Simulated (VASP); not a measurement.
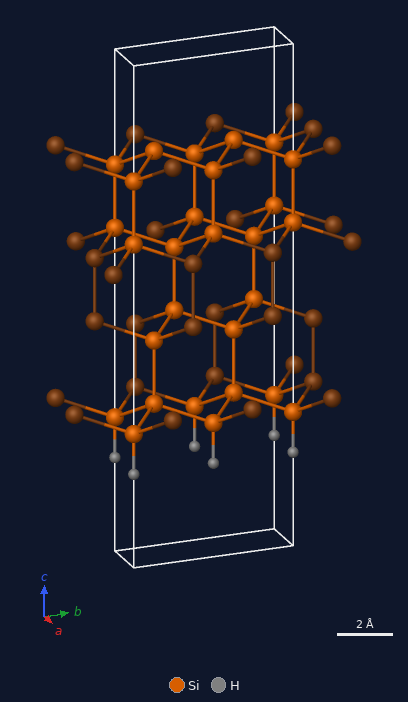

**Figure 1.** The starting structure (ball-and-stick view of the 1 × 2 repeat of the cell, with the vacuum cut short, seen slightly off an axis; neighbours outside the cell are drawn fainter). Near neighbours in the crystal (not all of them lie inside the picture): Si has 1 H at 1.50 Å and 3 Si at 2.35 Å; Si has 4 Si at 2.35 Å; Si has 3 Si at 2.35 Å; H has 1 Si at 1.50 Å.

## Run report: Si$_{8}$H, geometry relaxation (part 1 of 3)

The run: geometry relaxation of Si$_{8}$H (slab, 9 atoms in the cell). Method and program: Kohn-Sham DFT of a periodic cell, r2SCAN with rVV10, VASP PAW PBE potentials, recommended (VASP 6.6.1).

The run did not end well. It belongs to a series of runs on one base structure; here: ladder = r2scan-rvv10.

### INCAR
```
SYSTEM = Si8H
PREC = Accurate
ENCUT = 520
EDIFF = 1E-6
ISMEAR = 0
SIGMA = 0.05
LREAL = .FALSE.
LASPH = .TRUE.
NELM = 120
ALGO = Normal
ISIF = 2
LWAVE = .FALSE.
LCHARG = .FALSE.
LDIPOL = .TRUE.
IDIPOL = 3
DIPOL = 0.5 0.5 0.501
METAGGA = R2SCAN
LMIXTAU = .TRUE.
LUSE_VDW = .TRUE.
IVDW_NL = 2
BPARAM = 11.95
CPARAM = 0.0093
IBRION = 2
NSW = 90
EDIFFG = -0.02
KPAR = 2
```

### KPOINTS
```
regular mesh
0
G
  12 12 1
  0 0 0
```

### POSCAR
```
Si8H
1.0
    3.8404525000      0.0000000000      0.0000000000
   -1.9202262000      3.3259294700      0.0000000000
    0.0000000000      0.0000000000     29.7153439400
Si H
8 1
Direct
    0.0000000000      0.0000000000      0.3537619900
    0.6666670000      0.3333330000      0.3801434000
    0.6666670000      0.3333330000      0.4592876400
    0.3333330000      0.6666670000      0.4856690500
    0.3333330000      0.6666670000      0.5648132800
    0.0000000000      0.0000000000      0.5911946900
    0.0000000000      0.0000000000      0.6703355700
    0.6666670000      0.3333330000      0.6967169800
    0.0000000000      0.0000000000      0.3032830200
```

Machine: 2 threads of Intel Xeon (Granite Rapids), 360 GiB of memory available, shared host.

Launched with:
```bash
cat potpaw_PBE.64/Si/POTCAR potpaw_PBE.64/H/POTCAR > POTCAR
mpirun -np 2 vasp_std > vasp.out
```

### OSZICAR
```
N       E                     dE             d eps       ncg     rms          rms(c)
DAV:   1     0.135241607623E+03    0.13524E+03   -0.10826E+04   798   0.115E+03
DAV:   2    -0.623807010424E+02   -0.19762E+03   -0.19235E+03  1184   0.195E+02
DAV:   3    -0.760036510077E+02   -0.13623E+02   -0.13399E+02   916   0.547E+01
DAV:   4    -0.765094939946E+02   -0.50584E+00   -0.50426E+00  1252   0.124E+01
DAV:   5    -0.765187914123E+02   -0.92974E-02   -0.92894E-02  1135   0.174E+00    0.124E+01
DAV:   6    -0.754879950266E+02    0.10308E+01   -0.70349E-01   958   0.448E+00    0.817E+00
DAV:   7    -0.726887428078E+02    0.27993E+01   -0.10327E+00  1044   0.928E+00    0.106E+00
DAV:   8    -0.747207973934E+02   -0.20321E+01   -0.69829E-01  1015   0.606E+00    0.751E-01
DAV:   9    -0.745721324891E+02    0.14866E+00   -0.10495E-01  1017   0.191E+00    0.749E-01
DAV:  10    -0.743272207008E+02    0.24491E+00   -0.72846E-03   973   0.632E-01    0.517E-01
DAV:  11    -0.736529570577E+02    0.67426E+00   -0.21070E-02   903   0.122E+00    0.193E-01
DAV:  12    -0.729871876205E+02    0.66577E+00   -0.22844E-02   838   0.116E+00    0.122E-01
DAV:  13    -0.729330646176E+02    0.54123E-01   -0.56952E-04  1108   0.189E-01    0.876E-02
DAV:  14    -0.724015538935E+02    0.53151E+00   -0.13405E-02   803   0.977E-01    0.110E-01
DAV:  15    -0.717964571972E+02    0.60510E+00   -0.22689E-02   798   0.136E+00    0.794E-02
DAV:  16    -0.715082347969E+02    0.28822E+00   -0.59507E-03   838   0.697E-01    0.775E-02
DAV:  17    -0.710320957088E+02    0.47614E+00   -0.25279E-02   798   0.145E+00    0.601E-02
DAV:  18    -0.707761859152E+02    0.25591E+00   -0.24053E-02   798   0.144E+00    0.262E-02
DAV:  19    -0.707966956857E+02   -0.20510E-01   -0.17435E-03   908   0.461E-01    0.339E-02
DAV:  20    -0.707963391058E+02    0.35658E-03   -0.52508E-05  1130   0.527E-02    0.328E-02
DAV:  21    -0.707897654774E+02    0.65736E-02   -0.76823E-04   818   0.284E-01    0.279E-02
DAV:  22    -0.710845613158E+02   -0.29480E+00   -0.97147E-02   798   0.229E+00    0.556E-02
DAV:  23    -0.710803933223E+02    0.41680E-02   -0.18496E-03  1119   0.302E-01    0.532E-02
DAV:  24    -0.710831905801E+02   -0.27973E-02   -0.67441E-05  1085   0.717E-02    0.557E-02
DAV:  25    -0.710821699842E+02    0.10206E-02   -0.10721E-05   974   0.324E-02    0.547E-02
DAV:  26    -0.710851697735E+02   -0.29998E-02   -0.10732E-04   908   0.123E-01    0.499E-02
DAV:  27    -0.711796885951E+02   -0.94519E-01   -0.18927E-02   798   0.124E+00    0.635E-02
DAV:  28    -0.711957105555E+02   -0.16022E-01   -0.13106E-03   978   0.321E-01    0.694E-02
DAV:  29    -0.711902399884E+02    0.54706E-02   -0.30137E-04   853   0.166E-01    0.682E-02
DAV:  30    -0.711849463473E+02    0.52936E-02   -0.11356E-04   868   0.110E-01    0.731E-02
DAV:  31    -0.712182763415E+02   -0.33330E-01   -0.73393E-03   798   0.824E-01    0.935E-02
DAV:  32    -0.712280579569E+02   -0.97816E-02   -0.30303E-03   818   0.583E-01    0.114E-01
DAV:  33    -0.712292214724E+02   -0.11635E-02   -0.16888E-04   950   0.103E-01    0.111E-01
DAV:  34    -0.712291292660E+02    0.92206E-04   -0.42765E-05   853   0.747E-02    0.105E-01
DAV:  35    -0.712289751449E+02    0.15412E-03   -0.15555E-05   863   0.439E-02    0.114E-01
DAV:  36    -0.712296961654E+02   -0.72102E-03   -0.14186E-05   938   0.365E-02    0.111E-01
DAV:  37    -0.712338720151E+02   -0.41758E-02   -0.16061E-03   798   0.436E-01    0.637E-02
DAV:  38    -0.712399670461E+02   -0.60950E-02   -0.88100E-03   828   0.976E-01    0.697E-02
DAV:  39    -0.712397590622E+02    0.20798E-03   -0.19820E-04  1093   0.926E-02    0.714E-02
DAV:  40    -0.712396508757E+02    0.10819E-03   -0.78563E-06   936   0.269E-02    0.716E-02
DAV:  41    -0.712396654783E+02   -0.14603E-04   -0.45420E-05   888   0.828E-02    0.723E-02
DAV:  42    -0.712396466893E+02    0.18789E-04   -0.11444E-03   798   0.361E-01    0.778E-02
DAV:  43    -0.712392408863E+02    0.40580E-03   -0.36929E-03   798   0.692E-01    0.998E-02
DAV:  44    -0.712393115332E+02   -0.70647E-04   -0.75297E-05  1031   0.538E-02    0.101E-01
DAV:  45    -0.712391367149E+02    0.17482E-03   -0.11866E-05   963   0.374E-02    0.102E-01
DAV:  46    -0.712389831864E+02    0.15353E-03   -0.35761E-06   840   0.158E-02    0.104E-01
DAV:  47    -0.712390302871E+02   -0.47101E-04   -0.12895E-06   644   0.118E-02    0.103E-01
DAV:  48    -0.712357097553E+02    0.33205E-02   -0.20271E-03   798   0.501E-01    0.959E-02
DAV:  49    -0.712359318026E+02   -0.22205E-03   -0.25822E-04   938   0.181E-01    0.920E-02
DAV:  50    -0.712359559701E+02   -0.24167E-04   -0.89628E-06   963   0.277E-02    0.933E-02
DAV:  51    -0.712354611919E+02    0.49478E-03   -0.45827E-04   798   0.254E-01    0.908E-02
DAV:  52    -0.712348359141E+02    0.62528E-03   -0.43721E-05   953   0.584E-02    0.954E-02
DAV:  53    -0.712350909804E+02   -0.25507E-03   -0.11523E-04   798   0.131E-01    0.955E-02
DAV:  54    -0.712348553905E+02    0.23559E-03   -0.67715E-05   798   0.974E-02    0.988E-02
DAV:  55    -0.712343587394E+02    0.49665E-03   -0.42804E-05   816   0.666E-02    0.107E-01
DAV:  56    -0.712344978783E+02   -0.13914E-03   -0.16090E-04   831   0.125E-01    0.103E-01
DAV:  57    -0.712344778698E+02    0.20009E-04   -0.23082E-05   976   0.469E-02    0.991E-02
DAV:  58    -0.712347461439E+02   -0.26827E-03   -0.10417E-04   798   0.122E-01    0.102E-01
DAV:  59    -0.712343036290E+02    0.44251E-03   -0.10269E-04   798   0.119E-01    0.982E-02
DAV:  60    -0.712324646710E+02    0.18390E-02   -0.24432E-03   798   0.526E-01    0.909E-02
DAV:  61    -0.712336145896E+02   -0.11499E-02   -0.38013E-04   798   0.220E-01    0.699E-02
DAV:  62    -0.712340170454E+02   -0.40246E-03   -0.36532E-05   931   0.604E-02    0.694E-02
DAV:  63    -0.712341953894E+02   -0.17834E-03   -0.54913E-05   798   0.813E-02    0.662E-02
DAV:  64    -0.712304349323E+02    0.37605E-02   -0.22975E-03   798   0.394E-01    0.527E-02
DAV:  65    -0.712298952527E+02    0.53968E-03   -0.23316E-04   798   0.155E-01    0.462E-02
DAV:  66    -0.712303490795E+02   -0.45383E-03   -0.79161E-05   933   0.734E-02    0.411E-02
DAV:  67    -0.712301150064E+02    0.23407E-03   -0.36623E-05   823   0.619E-02    0.429E-02
DAV:  68    -0.712301473168E+02   -0.32310E-04   -0.61851E-06   894   0.278E-02    0.445E-02
DAV:  69    -0.712296880120E+02    0.45930E-03   -0.92441E-05   798   0.862E-02    0.456E-02
DAV:  70    -0.712299276283E+02   -0.23962E-03   -0.36798E-05   798   0.542E-02    0.454E-02
DAV:  71    -0.712277721577E+02    0.21555E-02   -0.53849E-04   798   0.173E-01    0.447E-02
DAV:  72    -0.712278038356E+02   -0.31678E-04   -0.42535E-06   901   0.140E-02    0.441E-02
DAV:  73    -0.712275740834E+02    0.22975E-03   -0.65595E-06   913   0.229E-02    0.450E-02
DAV:  74    -0.712282819510E+02   -0.70787E-03   -0.32058E-05   798   0.487E-02    0.492E-02
DAV:  75    -0.712280177635E+02    0.26419E-03   -0.83807E-06   878   0.219E-02    0.495E-02
DAV:  76    -0.712265390871E+02    0.14787E-02   -0.11049E-04   798   0.937E-02    0.460E-02
DAV:  77    -0.712278761747E+02   -0.13371E-02   -0.11258E-04   798   0.968E-02    0.532E-02
DAV:  78    -0.712270885097E+02    0.78766E-03   -0.38611E-05   798   0.528E-02    0.507E-02
DAV:  79    -0.712260176615E+02    0.10708E-02   -0.67605E-05   798   0.815E-02    0.506E-02
DAV:  80    -0.712258712570E+02    0.14640E-03   -0.32170E-06   848   0.172E-02    0.500E-02
DAV:  81    -0.712228559650E+02    0.30153E-02   -0.27564E-04   798   0.152E-01    0.539E-02
DAV:  82    -0.712221650112E+02    0.69095E-03   -0.31366E-05   997   0.472E-02    0.539E-02
DAV:  83    -0.712224177952E+02   -0.25278E-03   -0.10124E-05   888   0.367E-02    0.513E-02
DAV:  84    -0.712223780970E+02    0.39698E-04   -0.64282E-06   843   0.287E-02    0.488E-02
DAV:  85    -0.712243479002E+02   -0.19698E-02   -0.96636E-05   798   0.938E-02    0.511E-02
DAV:  86    -0.712231406244E+02    0.12073E-02   -0.54617E-05   798   0.607E-02    0.409E-02
DAV:  87    -0.712224788820E+02    0.66174E-03   -0.29208E-05   798   0.531E-02    0.425E-02
DAV:  88    -0.712214492254E+02    0.10297E-02   -0.24437E-05   933   0.434E-02    0.401E-02
DAV:  89    -0.712211623369E+02    0.28689E-03   -0.34754E-06   764   0.185E-02    0.390E-02
DAV:  90    -0.712214734896E+02   -0.31115E-03   -0.49826E-06   828   0.248E-02    0.354E-02
DAV:  91    -0.712218000059E+02   -0.32652E-03   -0.46423E-06   746   0.227E-02    0.302E-02
DAV:  92    -0.712235212526E+02   -0.17212E-02   -0.60249E-05   798   0.720E-02    0.255E-02
DAV:  93    -0.712245206978E+02   -0.99945E-03   -0.33246E-05   873   0.559E-02    0.235E-02
DAV:  94    -0.712252045289E+02   -0.68383E-03   -0.15190E-05   813   0.352E-02    0.221E-02
DAV:  95    -0.712253370905E+02   -0.13256E-03   -0.94158E-07   669   0.917E-03    0.216E-02
DAV:  96    -0.712267723056E+02   -0.14352E-02   -0.10146E-04   798   0.982E-02    0.219E-02
DAV:  97    -0.712275757636E+02   -0.80346E-03   -0.33107E-05   878   0.536E-02    0.175E-02
DAV:  98    -0.712281590155E+02   -0.58325E-03   -0.24584E-05   803   0.460E-02    0.145E-02
DAV:  99    -0.712295624353E+02   -0.14034E-02   -0.21913E-04   798   0.137E-01    0.872E-03
DAV: 100    -0.712303839244E+02   -0.82149E-03   -0.28672E-04   803   0.171E-01    0.812E-03
DAV: 101    -0.712302113932E+02    0.17253E-03   -0.54047E-05   798   0.776E-02    0.436E-03
DAV: 102    -0.712303505338E+02   -0.13914E-03   -0.19717E-05   878   0.491E-02    0.257E-03
DAV: 103    -0.712306440775E+02   -0.29354E-03   -0.15705E-04   798   0.111E-01    0.168E-03
DAV: 104    -0.712306852700E+02   -0.41192E-04   -0.10038E-04   808   0.958E-02    0.151E-03
DAV: 105    -0.712307107219E+02   -0.25452E-04   -0.26578E-05   818   0.631E-02    0.131E-03
DAV: 106    -0.712307481148E+02   -0.37393E-04   -0.34496E-05   798   0.688E-02    0.138E-03
DAV: 107    -0.712307932111E+02   -0.45096E-04   -0.33109E-05   798   0.730E-02    0.120E-03
DAV: 108    -0.712307922544E+02    0.95664E-06   -0.12927E-06   730   0.129E-02
   1 F= -.71230792E+02 E0= -.71228585E+02  d E =-.712308E+02
       N       E                     dE             d eps       ncg     rms          rms(c)
DAV:   1    -0.712756462970E+02   -0.44853E-01   -0.81897E-01   798   0.473E+00    0.413E-01
DAV:   2    -0.712815122533E+02   -0.58660E-02   -0.45050E-02  1028   0.118E+00    0.180E-01
DAV:   3    -0.712829795884E+02   -0.14673E-02   -0.47083E-03  1057   0.534E-01    0.935E-02
DAV:   4    -0.712825066587E+02    0.47293E-03   -0.11631E-03   898   0.313E-01    0.430E-02
DAV:   5    -0.712833360366E+02   -0.82938E-03   -0.78701E-04   878   0.270E-01    0.914E-03
DAV:   6    -0.712824518942E+02    0.88414E-03   -0.64713E-04   858   0.227E-01    0.596E-03
DAV:   7    -0.712821794315E+02    0.27246E-03   -0.29430E-04   858   0.186E-01    0.417E-03
DAV:   8    -0.712823173359E+02   -0.13790E-03   -0.26267E-05   973   0.542E-02    0.262E-03
DAV:   9    -0.712821111984E+02    0.20614E-03   -0.17465E-04   818   0.144E-01    0.117E-03
DAV:  10    -0.712821306469E+02   -0.19449E-04   -0.13529E-05   898   0.445E-02    0.103E-03
DAV:  11    -0.712821030890E+02    0.27558E-04   -0.30122E-05   853   0.610E-02    0.564E-04
DAV:  12    -0.712820685964E+02    0.34493E-04   -0.76716E-05   808   0.984E-02    0.426E-04
DAV:  13    -0.712820954868E+02   -0.26890E-04   -0.87675E-06   870   0.310E-02    0.430E-04
DAV:  14    -0.712820779866E+02    0.17500E-04   -0.62894E-06   828   0.294E-02    0.301E-04
DAV:  15    -0.712820976032E+02   -0.19617E-04   -0.13153E-05   818   0.368E-02    0.281E-04
DAV:  16    -0.712820859678E+02    0.11635E-04   -0.12437E-05   808   0.415E-02    0.255E-04
DAV:  17    -0.712820994529E+02   -0.13485E-04   -0.26803E-06   700   0.178E-02    0.155E-04
DAV:  18    -0.712820943096E+02    0.51433E-05   -0.14357E-05   798   0.474E-02    0.157E-04
DAV:  19    -0.712820998231E+02   -0.55135E-05   -0.21560E-06   654   0.175E-02    0.940E-05
DAV:  20    -0.712820992740E+02    0.54917E-06   -0.13108E-06   531   0.142E-02
   2 F= -.71282099E+02 E0= -.71280122E+02  d E =-.513070E-01
       N       E                     dE             d eps       ncg     rms          rms(c)
DAV:   1    -0.712864562690E+02   -0.43564E-02   -0.20505E-01   798   0.238E+00    0.196E-01
DAV:   2    -0.712878330654E+02   -0.13768E-02   -0.10898E-02  1020   0.579E-01    0.874E-02
DAV:   3    -0.712879688512E+02   -0.13579E-03   -0.15756E-03  1030   0.317E-01    0.489E-02
DAV:   4    -0.712882918293E+02   -0.32298E-03   -0.43796E-04   868   0.204E-01    0.184E-02
DAV:   5    -0.712881518991E+02    0.13993E-03   -0.40948E-04   838   0.210E-01    0.867E-03
DAV:   6    -0.712880933628E+02    0.58536E-04   -0.22388E-04   838   0.155E-01    0.305E-03
DAV:   7    -0.712879695299E+02    0.12383E-03   -0.87331E-05   843   0.104E-01    0.230E-03
DAV:   8    -0.712880025533E+02   -0.33023E-04   -0.98549E-06   955   0.372E-02    0.142E-03
DAV:   9    -0.712879956578E+02    0.68955E-05   -0.64409E-05   813   0.921E-02    0.810E-04
DAV:  10    -0.712880103933E+02   -0.14735E-04   -0.12937E-05   848   0.401E-02    0.600E-04
DAV:  11    -0.712879938780E+02    0.16515E-04   -0.80166E-06   828   0.332E-02    0.570E-04
DAV:  12    -0.712880131541E+02   -0.19276E-04   -0.28818E-05   808   0.551E-02    0.212E-04
DAV:  13    -0.712880129388E+02    0.21530E-06   -0.91301E-06   813   0.381E-02
   3 F= -.71288013E+02 E0= -.71286115E+02  d E =-.572207E-01
       N       E                     dE             d eps       ncg     rms          rms(c)
DAV:   1    -0.712964690417E+02   -0.84559E-02   -0.22764E-01   798   0.248E+00    0.209E-01
DAV:   2    -0.712967891124E+02   -0.32007E-03   -0.11626E-02  1036   0.807E-01    0.115E-01
DAV:   3    -0.712980563230E+02   -0.12672E-02   -0.35245E-03   933   0.486E-01    0.530E-02
DAV:   4    -0.712978449454E+02    0.21138E-03   -0.67121E-04   901   0.197E-01    0.351E-02
DAV:   5    -0.712980399010E+02   -0.19496E-03   -0.24899E-04   831   0.145E-01    0.181E-02
DAV:   6    -0.712980334577E+02    0.64433E-05   -0.20920E-04   798   0.160E-01    0.400E-03
DAV:   7    -0.712978584484E+02    0.17501E-03   -0.10931E-04   798   0.125E-01    0.460E-03
DAV:   8    -0.712978978645E+02   -0.39416E-04   -0.10837E-05   986   0.339E-02    0.344E-03
DAV:   9    -0.712978505245E+02    0.47340E-04   -0.11384E-04   798   0.126E-01    0.105E-03
DAV:  10    -0.712978575341E+02   -0.70096E-05   -0.12400E-05   810   0.438E-02    0.694E-04
DAV:  11    -0.712978286243E+02    0.28910E-04   -0.15167E-05   798   0.487E-02    0.594E-04
DAV:  12    -0.712978496445E+02   -0.21020E-04   -0.63124E-06   718   0.256E-02    0.348E-04
DAV:  13    -0.712978505674E+02   -0.92286E-06   -0.20112E-05   798   0.539E-02    0.326E-04
DAV:  14    -0.712978455853E+02    0.49820E-05   -0.24094E-06   608   0.195E-02    0.243E-04
DAV:  15    -0.712978503801E+02   -0.47947E-05   -0.73315E-06   766   0.311E-02    0.150E-04
DAV:  16    -0.712978633753E+02   -0.12995E-04   -0.97498E-06   800   0.311E-02    0.959E-05
DAV:  17    -0.712978739283E+02   -0.10553E-04   -0.46471E-06   694   0.244E-02    0.831E-05
DAV:  18    -0.712978744161E+02   -0.48774E-06   -0.10801E-06   526   0.124E-02
   4 F= -.71297874E+02 E0= -.71296046E+02  d E =-.986148E-02
       N       E                     dE             d eps       ncg     rms          rms(c)
DAV:   1    -0.712990540813E+02   -0.11802E-02   -0.81346E-02   798   0.149E+00    0.125E-01
DAV:   2    -0.712990464823E+02    0.75990E-05   -0.41983E-03  1044   0.484E-01    0.680E-02
DAV:   3    -0.712996551986E+02   -0.60872E-03   -0.13819E-03   913   0.312E-01    0.318E-02
DAV:   4    -0.712995425524E+02    0.11265E-03   -0.28624E-04   888   0.131E-01    0.214E-02
DAV:   5    -0.712995581416E+02   -0.15589E-04   -0.14366E-04   833   0.106E-01    0.113E-02
DAV:   6    -0.712995983423E+02   -0.40201E-04   -0.11358E-04   803   0.120E-01    0.229E-03
DAV:   7    -0.712994863694E+02    0.11197E-03   -0.77536E-05   798   0.104E-01    0.309E-03
DAV:   8    -0.712995060264E+02   -0.19657E-04   -0.39261E-06   860   0.203E-02    0.242E-03
DAV:   9    -0.712994930824E+02    0.12944E-04   -0.54265E-05   798   0.898E-02    0.107E-03
```

Cost: the VASP run behind this (9 atoms in its input) was stopped at its time limit after 2 h of wall time on 2 MPI ranks of Intel Xeon 6975P-C (Granite Rapids). The machine was shared with other jobs.
